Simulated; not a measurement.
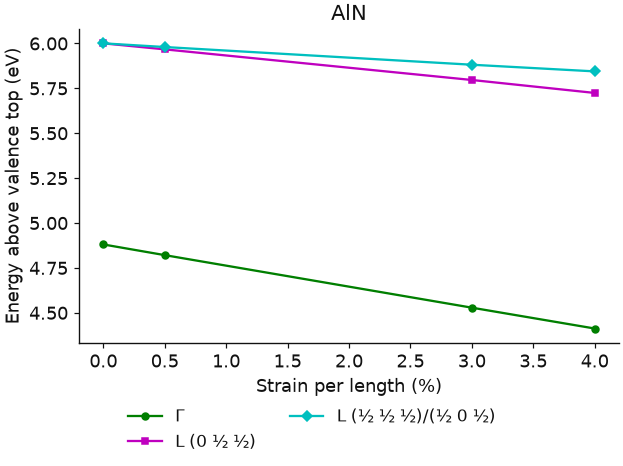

Lowest conduction level at each named k point, counted from the valence-band top at Γ.

System: wurtzite AlN, space group P6_3mc (No. 186), 4 atoms in the cell, relaxed with r2SCAN; unstrained, a = 3.107 Å, c = 4.979 Å (hexagonal axes). The cell is strained along x with the other two lengths held, and the atoms are relaxed again with r2SCAN. Points keep the names of the unstrained cell; those that the strain makes unlike carry their reduced coordinates. Computed with an electronic-structure code: r2SCAN, built-in PAW set, no spin polarisation, no spin-orbit coupling, 12×12×6 k mesh, 500 eV cutoff.

How does the strain split the L points of the conduction band?

Unstrained, the L points are equivalent. At +4 % the lowest conduction level is 5.72 eV at L (0 ½ ½) and 5.84 eV at L (½ ½ ½)/(½ 0 ½) above the valence top, a splitting of 0.12 eV, or 30 meV for each 1 % of strain on average.

Which of these conduction levels is lowest, and does that change?

The lowest is the one at Γ, over the whole range, so among these points the gap stays direct.

The values:
| strain | Γ (eV) | L (0 ½ ½) (eV) | L (½ ½ ½)/(½ 0 ½) (eV) |
| --- | --- | --- | --- |
| 0 % | 4.88 | 6.00 | 6.00 |
| +0.5 % | 4.82 | 5.97 | 5.98 |
| +3 % | 4.53 | 5.80 | 5.88 |
| +4 % | 4.41 | 5.72 | 5.84 |

The PAW data sets were made with another functional. LDA, GGA and most meta-GGA functionals understate gaps.

Run times: 4 timed runs behind this (r2SCAN single point; inputs of 4 atoms) took 3.7 to 15 s of wall time each, on 2 to 4 threads of various Intel Xeon processors. Launch command of the longest: `dft run input.yaml --threads 4 --pin off --max-ram 4608MiB --backend cpu --events-out ev --progress --plain --runs-dir out`. The hosts were shared, and the program was a development build.
